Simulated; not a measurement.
System: Ba, space group Pm-3m (No. 221).

Starting cell:
```cif
data_structure
_symmetry_space_group_name_H-M 'P 1'
_symmetry_Int_Tables_number 1
_cell_length_a 4.0716
_cell_length_b 4.0716
_cell_length_c 4.0716
_cell_angle_alpha 90.000
_cell_angle_beta 90.000
_cell_angle_gamma 90.000
_cell_volume 67.50
loop_
_atom_site_label
_atom_site_type_symbol
_atom_site_fract_x
_atom_site_fract_y
_atom_site_fract_z
_atom_site_occupancy
Ba1 Ba 0.00000 0.00000 0.00000 1
```

Input of one of the runs behind the figure:
```
crystal:
  lattice:
    - [4.0165977005, 0.0, 0.0]
    - [0.0, 4.0165977005, 0.0]
    - [0.0, 0.0, 4.0165977005]
  atoms:
    - { symbol: Ba, position: [0.0, 0.0, 0.0] }
hamiltonian:
  xc: rpbe
  pseudopotentials:
    kind: paw
    paw:
      Ba: "pseudopotentials/Ba.paw"
basis:
  ecutwfc: 420
  fft_grid_basis: typed
kpoints:
  mp_grid: { grid: [9, 9, 9], shift: [0, 0, 0] }
magnetization:
  spin_polarized: false
scf:
  occupations: { method: fermi_dirac, width: 0.1 }
  lower_state_search: "off"
output:
  stress: true
```

Calculation: plane-wave DFT, scalar-relativistic PAW made under PBE with cores redone for the functional, no dispersion; the given relaxed cell is scaled uniformly, energy at zero smearing counts from the unscaled cell, pressure at the given Fermi-Dirac smearing is positive in compression. Level: RPBE, no spin polarisation.

- wave cutoff: 420 eV
- smearing width: 0.1 eV
- k mesh: 9×9×9

V(given) is 67.50 Å³/atom; the printed pressures vanish at a volume slightly off the minimum of the energy fit, as a finite basis (Pulay stress) and smearing make them.

Describe the result: the energy change per atom and pressure against V/V(given). The V/V(given) takes the values 0.88, 0.92, 0.96, 1.00, 1.04, 1.08, 1.12.

A third-order Birch–Murnaghan fit gives V0 = 66.90 Å³/atom, B0 = 6.51 GPa and B′ = 3.8. The energy change per atom is 20.58 meV at V/V(given) 0.88 and 18.73 meV at 1.12; the lowest computed point is at V/V(given) 1.00 (0.00 meV), in a single well. The pressure falls from 1.00 GPa at V/V(given) 0.88 to −0.52 GPa at 1.12, and changes sign near 1.00.

| V/V(given) | energy change per atom (meV) | pressure (GPa) |
| --- | --- | --- |
| 0.88 | 20.58 | 1.00 |
| 0.92 | 7.79 | 0.61 |
| 0.96 | 1.30 | 0.29 |
| 1.00 | 0.00 | 0.02 |
| 1.04 | 2.94 | −0.19 |
| 1.08 | 9.39 | −0.37 |
| 1.12 | 18.73 | −0.52 |

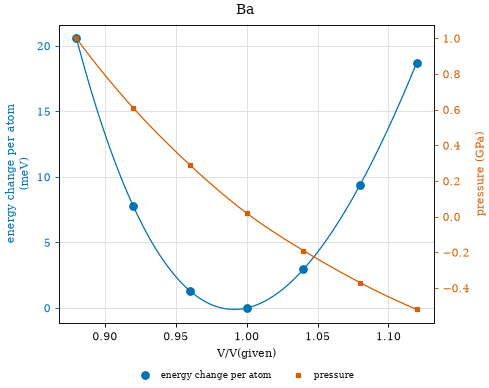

Run times: 7 timed runs behind this (RPBE equation of state) took 0.69 to 1 s of wall time each (median 0.77 s), on 2 threads of Arm Neoverse V2. The hosts were shared, so the times are rough. The program was a development build.
